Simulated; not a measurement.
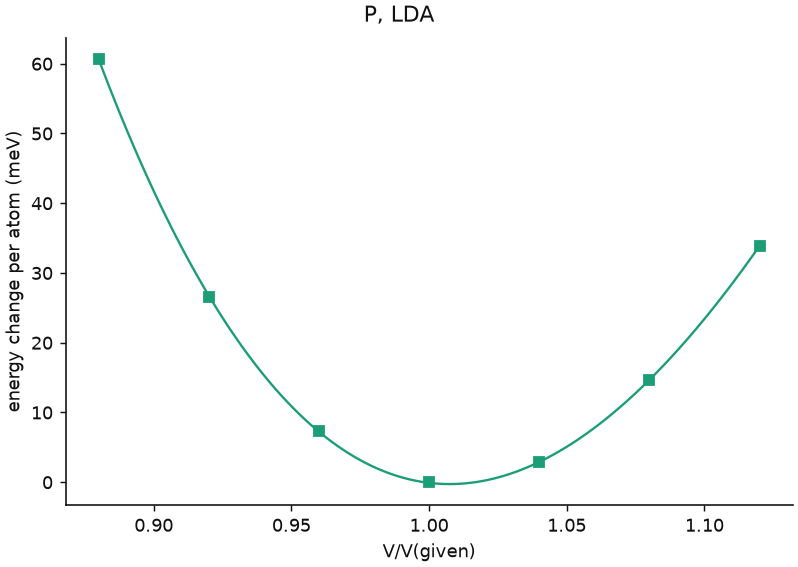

The plot gives the computed energy change per atom against V/V(given) for P, space group Fd-3m (No. 227).

The given structure:
```cif
data_structure
_symmetry_space_group_name_H-M 'P 1'
_symmetry_Int_Tables_number 1
_cell_length_a 3.7765
_cell_length_b 3.7765
_cell_length_c 3.7765
_cell_angle_alpha 60.000
_cell_angle_beta 60.000
_cell_angle_gamma 60.000
_cell_volume 38.09
loop_
_atom_site_label
_atom_site_type_symbol
_atom_site_fract_x
_atom_site_fract_y
_atom_site_fract_z
_atom_site_occupancy
P1 P 0.12500 0.12500 0.12500 1
P2 P 0.87500 0.87500 0.87500 1
```

Computed with an electronic-structure code: plane-wave DFT, scalar-relativistic PAW made under PBE with cores redone for the functional, no dispersion; the given relaxed cell is scaled uniformly, energy at zero smearing counts from the unscaled cell, pressure at the given Fermi-Dirac smearing is positive in compression. Level: LDA, no spin polarisation.

```
       setting     value
   wave cutoff    420 eV
smearing width    0.1 eV
        k mesh  12×12×12
```

V(given) is 19.04 Å³/atom.

From this curve and the settings, what does the calculation give for the pressure at the same points?

The pressure falls from 8.77 GPa at V/V(given) 0.88 to −4.77 GPa at 1.12, and changes sign near 1.01.

| V/V(given) | pressure (GPa) |
| --- | --- |
| 0.88 | 8.77 |
| 0.92 | 5.40 |
| 0.96 | 2.62 |
| 1.00 | 0.33 |
| 1.04 | −1.63 |
| 1.08 | −3.32 |
| 1.12 | −4.77 |

Timing: 7 timed runs behind this (inputs of 2 atoms) took 0.49 to 0.63 s of wall time each (median 0.55 s), on 2 threads of Intel Xeon Platinum 8559C (Emerald Rapids). Launch command: `dft run input.yaml --threads 2 --pin off --max-ram 5120MiB --backend cpu --events-out ev --progress --plain --runs-dir out`. The hosts were shared, and the program was a development build.
